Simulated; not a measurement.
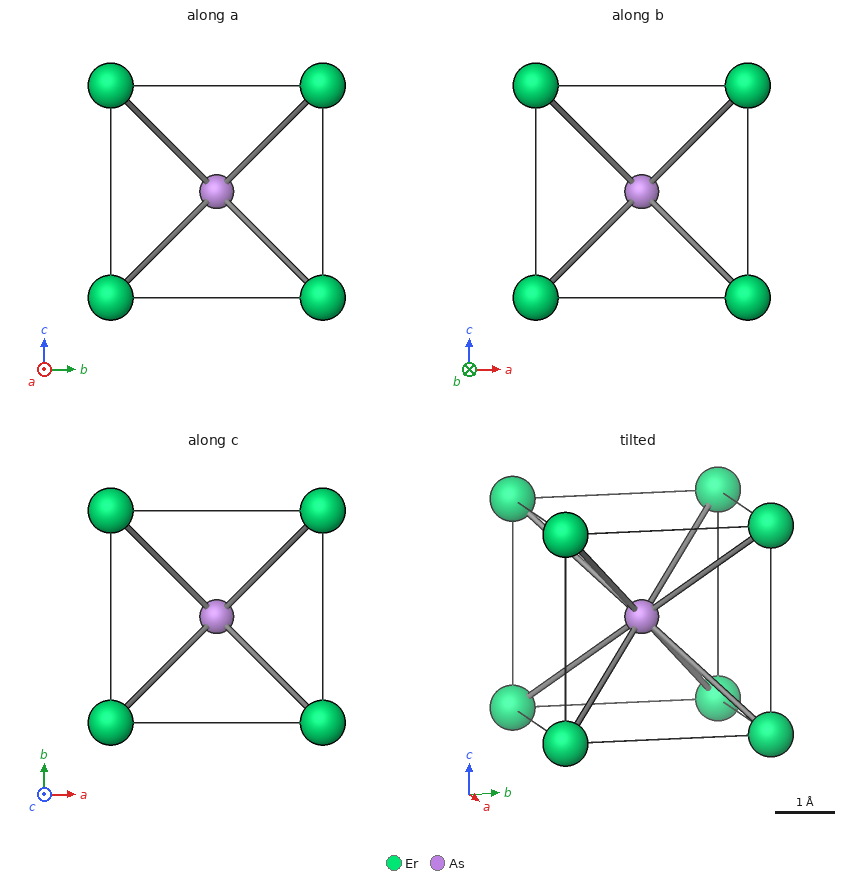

This ball-and-stick model is shown along the a axis, along the b axis, along the c axis and slightly off an axis. The wireframe shows the conventional unit cell.

Lattice parameters: a = 3.597 Å, b = 3.597 Å, c = 3.597 Å, α = 90.00°, β = 90.00°, γ = 90.00°.

> Give the structure in the form of a table of Wyckoff sites.

Space group Pm-3m (No. 221).
```tsv
atom	site	x	y	z
Er	1a	0.0000	0.0000	0.0000
As	1b	0.5000	0.5000	0.5000
```

The model was built from a structure type filled with these elements by a generator (whether the compound takes this form wasn't checked). The cell was then strained or its atoms displaced on purpose. The program was used for an electronic-structure calculation on it.

The PBE+U single point behind this (2 atoms in its input) took 16 s on 2 threads of Arm Neoverse V2, with a peak memory of 0.46 GiB. The host was shared, so the time is rough. The program was a development build.
